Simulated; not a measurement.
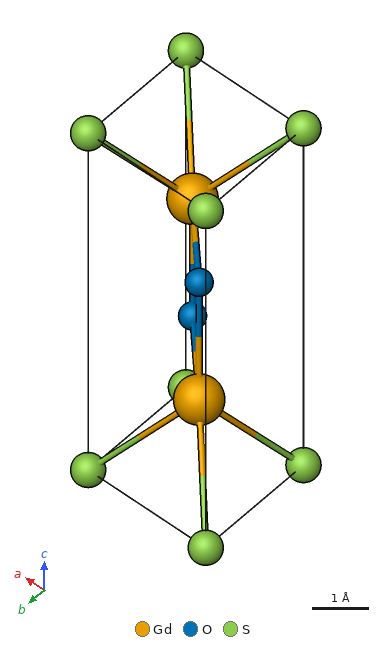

View from a general direction, drawn as a ball-and-stick model. Atoms at the boundary of the conventional unit cell (the box) are drawn once for each face, edge or corner they touch.

Cell constants: a = 3.868 Å, b = 3.868 Å, c = 6.691 Å, α = 90.00°, β = 90.00°, γ = 120.00°.

A stick is drawn for Gd–O up to 2.91 Å, Gd–S up to 3.68 Å (cut-off distances).

### What is the formula unit?

Gd2SO2. The cell holds 2 Gd, 1 S, 2 O, counting shared atoms by their share.

### State the space group and its number.

P-3m1 (No. 164), with Gd on 2d, O on 2d and S on 1a.

### Which prototype does it follow?

La₂O₂S type.

### Is the bonded network molecular, chain-like, layered or three-dimensional?

The bonds build a three-dimensional framework.

Origin of the cell: a structure type known for this compound. Earlier steps of the study may have refined or changed the cell and positions. The program was used for an electronic-structure calculation on it.

Timing: the PBE single point behind this (5 atoms in its input) took 6.6 s of wall time on 4 threads of Arm Neoverse V1, with a peak memory of 0.55 GiB. The host was shared, so the time is rough. The program was a development build.
